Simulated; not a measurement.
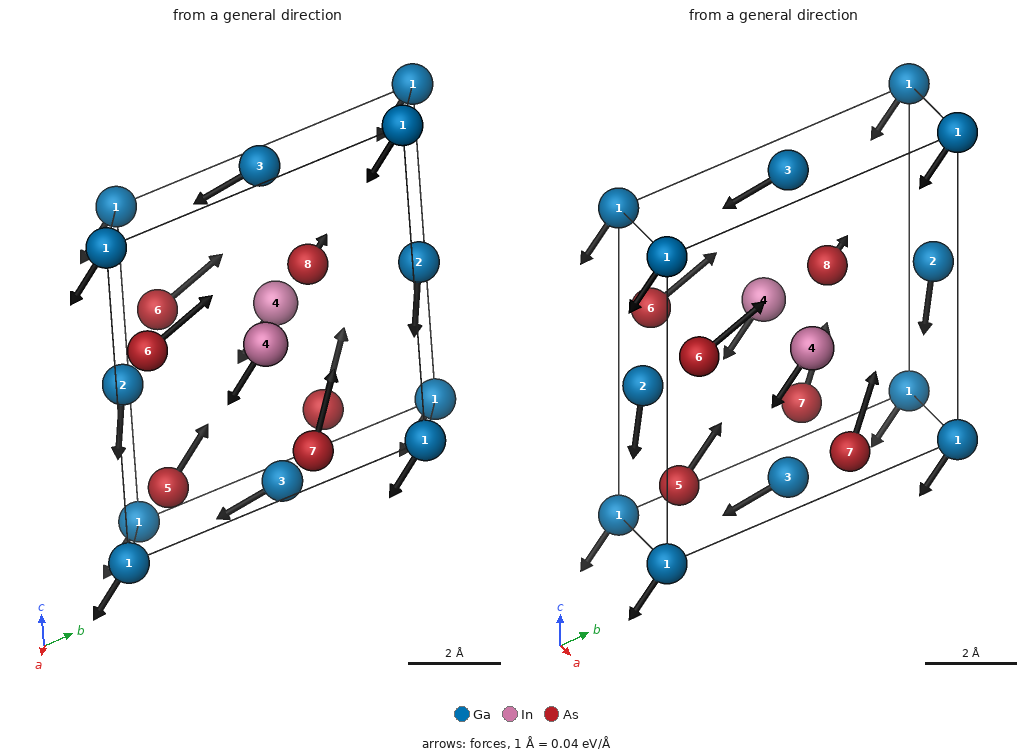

Spheres-only representation of a periodic structure, projected from two general directions. The lines enclose the simulation cell; boundary atoms appear with their images. The arrows are the computed forces on the atoms.

System: InGa$_{3}$As$_{4}$. All computed values are from the program, DFT, HSE06, plane waves, PAW. Settings: a 420 eV plane-wave basis, 4×2×2 k-mesh, Fermi-Dirac smearing of 0.02 eV, no spin polarisation.

Is this an equilibrium geometry?

Answer. No. The atoms still feel forces of up to about 0.06 eV/Å, above a usual threshold of 0.01 to 0.03 eV/Å.

Provenance: a structure type filled with these elements by a generator (whether the compound takes this form wasn't checked). Earlier steps of the study may have refined or changed the cell and positions. A calculation with the program used it as input.

Run time: the HSE06 single point behind this (8 atoms in its input) took 11 min of wall time on 4 threads of Intel Xeon at 2.5 GHz (Skylake/Cascade Lake), with a peak memory of 2.4 GiB. The host was shared with other jobs. The program was a development build.
